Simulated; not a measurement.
## Electronic structure of InGaP₂ in real space

```yaml
crystal:
  lattice:
    - [3.69619, 0.00000, 0.00000]
    - [-1.84809, 3.20099, 0.00000]
    - [0.00000, 0.00000, 18.62117]
  atoms:
    - { symbol: In, position: [0.00000, 0.00000, 0.00000] }
    - { symbol: In, position: [0.66667, 0.33333, 0.33333] }
    - { symbol: In, position: [0.33333, 0.66667, 0.66667] }
    - { symbol: Ga, position: [0.33333, 0.66667, 0.16667] }
    - { symbol: Ga, position: [0.00000, 0.00000, 0.50000] }
    - { symbol: Ga, position: [0.66667, 0.33333, 0.83333] }
    - { symbol: P, position: [0.66667, 0.33333, 0.09112] }
    - { symbol: P, position: [0.33333, 0.66667, 0.42446] }
    - { symbol: P, position: [0.00000, 0.00000, 0.75779] }
    - { symbol: P, position: [0.00000, 0.00000, 0.24221] }
    - { symbol: P, position: [0.66667, 0.33333, 0.57554] }
    - { symbol: P, position: [0.33333, 0.66667, 0.90888] }
```

Space group R-3m; a cell that goes back to a database of computed crystals (as listed there, or changed since), not necessarily the ambient phase; started from the LiGaO2-166 prototype, which need not be the ambient phase.

These are results of DFT, PBEsol, plane waves, PAW, not measurements.

In a PAW calculation such maps are meaningful between the atoms, not at the nuclei.

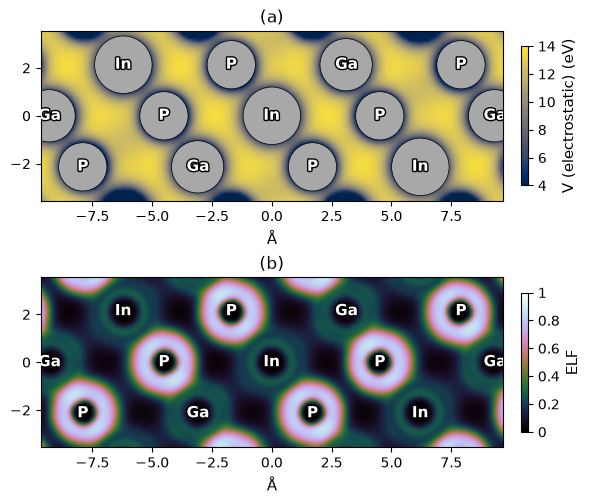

Figure 1. (a) electrostatic potential (local pseudopotential plus Hartree) felt by an electron; (b) electron localisation function on the (110) plane of the conventional cell. Grey discs cover the atomic cores in the potential map.

**What do the fields say about this system?**

- Atoms in the plane: In, Ga and P.
- Ga–P (2.56 Å): the ELF peaks at about 0.85 in the valence shell of P, 0.8 Å from its nucleus, and is about 0.65 at the midpoint.
- In–P (2.73 Å): the ELF peaks at about 0.85 in the valence shell of P, 0.9 Å from its nucleus, and drops to about 0.20 between the two atoms.
- Outside the cores the potential energy rises away from the atoms and is highest about 2.1 Å from the nearest atoms; its zero is arbitrary.

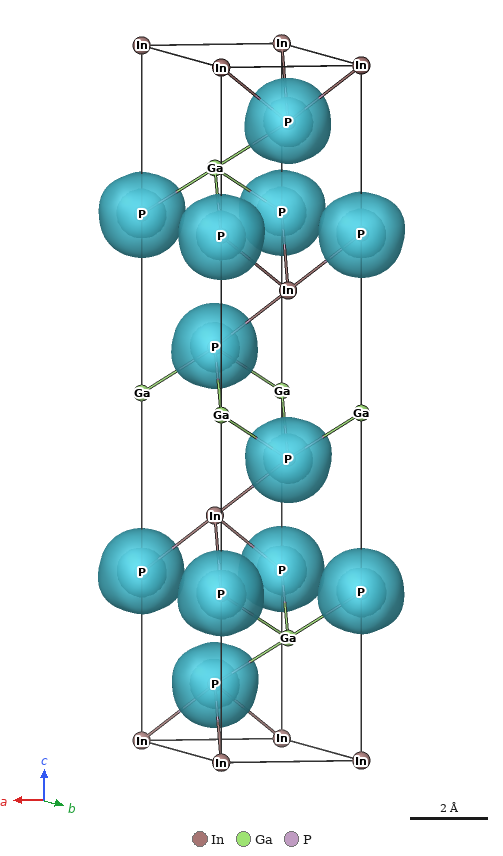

Figure 2. Isosurface of the electron localisation function at 0.7 (cyan), seen at an oblique angle. Only the valence region is drawn (cores and ρ < 0.01 e/Å³ removed). Sticks mark near contacts.

**What do the ELF domains correspond to?**

The ELF exceeds this value in six regions wrapped around P (the valence shell of each), counted in one cell of 12 atoms. Any copies at cell faces, edges or corners count once.

Run time: the PBEsol relaxation behind this (4 atoms in its input) needed 15 s (wall time) on 2 threads of Arm Neoverse V2, with a peak memory of 0.38 GiB. The command was `dft run input.yaml --threads 2 --pin off --max-ram 2211MiB --backend cpu --events-out ev --progress --plain --runs-dir out`. The host was shared, so the time is rough. The program was a development build.
